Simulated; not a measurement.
Mg2Si

The calculation's input:

```
crystal:
  lattice:
    - [0.0, 3.1689631855, 3.2957217129]
    - [3.1689631855, 0.0, 3.2957217129]
    - [3.1689631855, 3.1689631855, 0.0]
  atoms:
    - { symbol: Si, position: [0.0, 0.0, 0.0] }
    - { symbol: Mg, position: [0.25, 0.25, 0.25] }
    - { symbol: Mg, position: [0.75, 0.75, 0.75] }
kpoints:
  mp_grid: { grid: [6, 6, 6] }
  band_path:
    path:
      - [0.0, 0.0, 0.0]
      - [0.5, 0.0, 0.5]
      - [0.625, 0.25, 0.625]
      - [0.375, 0.375, 0.75]
      - [0.5, 0.5, 0.5]
      - [0.5, 0.25, 0.75]
      - [0.0, 0.5, 0.5]
    npoints: 1
hamiltonian:
  xc: hse06
scf:
  occupations: { method: fermi_dirac, width: 0.02 }
  n_extra_bands: 4
output:
  forces: true
  stress: true
  eigenvalues: true
  write_density: true
  write_potential: true
  elf: true
  volumetric_format: npy
```

Below, planes, directions and counts refer to the conventional cell (a = 4.48 Å, b = 4.48 Å, c = 6.59 Å, α = 90.00°, β = 90.00°, γ = 90.00°).

Space group I4/mmm; started from the antifluorite prototype, which need not be the ambient phase; changed on purpose from its base cell (uniaxial z strain +4.0%); computed pressure about −2 GPa in this cell.

All numbers below come from DFT, HSE06, plane waves, PAW.

### Predict the valence pseudo-density and electron localisation function between the atoms.

Mg–Si (2.78 Å): ρ at the midpoint is about 0.22 e/Å³; the ELF peaks at about 0.85 in the valence shell of Si, 1.1 Å from its nucleus, and is about 0.80 at the midpoint.

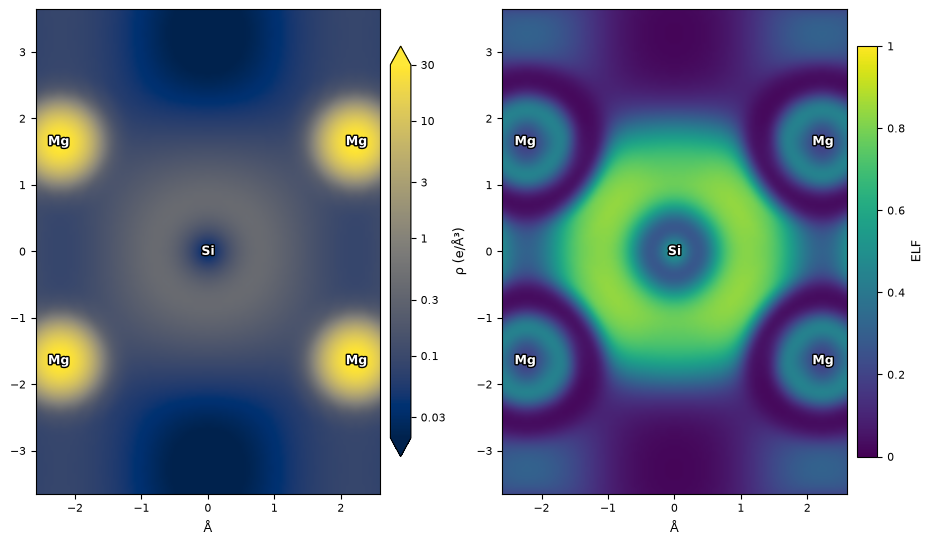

Computed valence pseudo-density and electron localisation function on the (010) plane of the conventional cell, in this order. 

Core electrons are frozen (PAW), and the valence fields are smoothed inside the atomic spheres.

Timing: the HSE06 single point behind this (3 atoms in its input) needed 36 s (wall time) on one NVIDIA H100 GPU, with 2 threads of AMD EPYC 7R13 (Zen 3). The host was shared, so the time is rough. The program was a development build.
